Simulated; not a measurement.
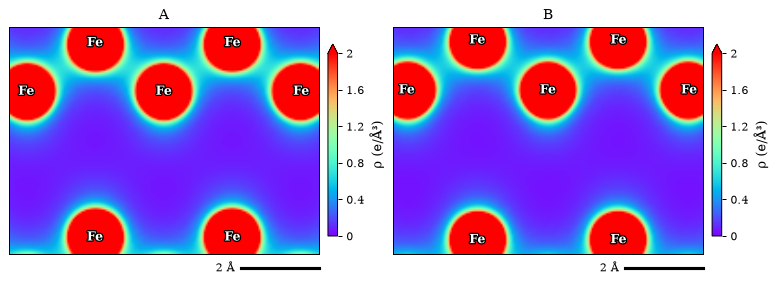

Fe. The valence electron density of two cells that differ in size, on the (11̄0) plane of each (indices in the axes of the calculation cell), at one length scale and on one colour scale; one has 15.4 and the other 16.7 Å³ an atom.

Method: DFT, r2SCAN, plane waves (500 eV) with PAW, scalar-relativistic.

Core electrons are frozen (PAW), and the valence fields are smoothed inside the atomic spheres.

The larger cell:

```yaml
crystal:
  lattice:
    - [0.00000, 2.55543, 2.55543]
    - [2.55543, 0.00000, 2.55543]
    - [2.55543, 2.55543, 0.00000]
  atoms:
    - { symbol: Fe, position: [0.12500, 0.12500, 0.12500] }
    - { symbol: Fe, position: [0.87500, 0.87500, 0.87500] }
```

The smaller cell: a = 3.519 Å, b = 3.519 Å, c = 3.519 Å, α = 60.00°, β = 60.00°, γ = 60.00°.

> Which panel shows the smaller cell, and what does the compression change?

Panel A is the smaller cell, by 8 % in volume. From the larger cell to the smaller, the shortest Fe–Fe contact goes from 2.21 to 2.15 Å, and the density at its midpoint from 0.6 to 0.69 e/Å³; the pressure goes from −6 to −6 GPa; the largest moment (Fe) goes from 2.3 to 1.7 μB.

Cost: of two timed runs behind this (r2SCAN equation of state; inputs of 2 atoms), the shorter needed 88 s of wall time and the longer 1.7 min, on one thread of Intel Xeon Platinum 8259CL (Skylake/Cascade Lake). The hosts were shared, and the program was a development build.
